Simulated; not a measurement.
System: fluorite-type MgI$_{2}$, space group Fm-3m (No. 225), 3 atoms in the primitive cell, relaxed with r2SCAN; cubic a = 7.511 Å. Starting point: PBE, built-in PAW set, no spin polarisation, no spin-orbit coupling, 4×4×4 k mesh, 420 eV cutoff, fixed occupations. Many-body step: G0W0 with empty bands 316, screening cutoff 120 eV and frequency treatment contour deformation.

In PBE the smallest gap over these k points is 0.61 eV, with direct gaps of 1.07 eV at X, 1.71 eV at Γ and 2.11 eV at W.

### What does G0W0 give?

Over the k points that were corrected, the smallest gap goes from 0.61 eV in PBE (X to Γ) to 1.68 eV in G0W0 (X to Γ), a change of +1.07 eV (+178 %). Counted from the valence top, the lowest empty level moves by +1.03 eV at X, +1.07 eV at Γ and +1.14 eV at W; over the 5 points that were corrected the shifts run from +1.03 to +1.14 eV: a spread of 0.11 eV on a mean of 1.09 eV, so one scissor shift describes this level well. Only two empty levels a point were corrected, so a higher one could drop under them. Down to 2.0 eV under the top, the filled levels keep their depth under the top to within 0.06 eV.

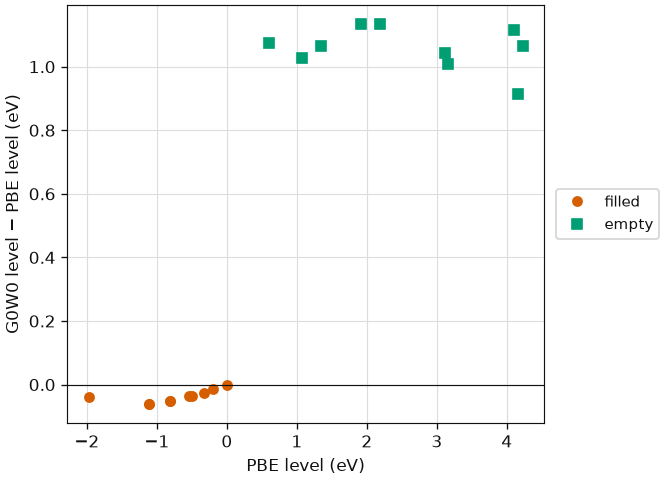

Change of each level from PBE to G0W0 against its PBE energy, both sets counted from their own valence top.

| k point | PBE direct gap (eV) | G0W0 direct gap (eV) |
| --- | --- | --- |
| X | 1.07 | 2.10 |
| Γ | 1.71 | 2.85 |
| W | 2.11 | 3.26 |

The GW screening of so narrow a gap isn't settled on this k mesh. Spin-orbit coupling is left out, which matters for I. The k mesh is thin for GW. The usual form of MgI2 is the layered CdI2 type. Bands, cutoffs and mesh are finite, so these values aren't at the basis limit.

Time and hardware: the run behind this (3 atoms in its input) took 73 s of wall time on 2 threads of Arm Neoverse V2, with a peak memory of 0.68 GiB. Launch command: `dft run input.yaml --threads 2 --pin off --max-ram 2211MiB --backend cpu --events-out ev --progress --plain --runs-dir out`. The host was shared, so the time is rough. The program was a development build.
